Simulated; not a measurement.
System: SrTiO₃, space group P4/mmm (No. 123) (cell built by us, not taken from a database).

Starting cell:
```xyz
5
Lattice="4.0631 0.0000 0.0000 0.0000 4.0631 0.0000 0.0000 0.0000 3.8236" Properties=species:S:1:pos:R:3 pbc="T T T"
Sr    0.0000    0.0000    0.0000
Ti    2.0316    2.0316    1.9118
O     2.0316    2.0316    0.0000
O     2.0316    0.0000    1.9118
O     0.0000    2.0316    1.9118
```

How it was computed, with an electronic-structure code: Born effective charges by linear response at the zone centre, in units of the proton charge, Cartesian axes of the given cell; DFT, r2SCAN, plane waves, PAW. Level: r2SCAN, no spin polarisation.

- periodic directions: 3
- potentials: PAW
- wave cutoff: 500 eV
- k mesh: 6×6×6

What does the calculation give for the mean Born effective charge of each atom? The cases: Sr; Ti; O 1; O 2; O 3.

The largest in size is that of Ti, 7.19 e, and the charges add up to 0.00 e. O 1 is the most anisotropic: its diagonal components run from −6.39 to −1.88 e.

| atom | mean Born effective charge (e) | Born charge xx (e) | Born charge zz (e) |
| --- | --- | --- | --- |
| Sr | 2.5 | 2.501 | 2.504 |
| Ti | 7.2 | 6.852 | 7.860 |
| O 1 | −3.4 | −1.883 | −6.390 |
| O 2 | −3.2 | −2.023 | −1.987 |
| O 3 | −3.2 | −5.446 | −1.987 |

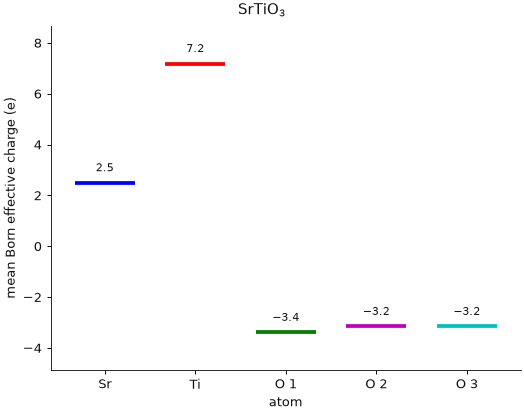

Limits of the calculation: empty bands loosely converged; reference bands not vouched for.

The run behind this (5 atoms in its input) took 37 s (wall time) on one NVIDIA H100 GPU, with 2 threads of AMD EPYC 7R13 (Zen 3). The host was shared, and the program was a development build.
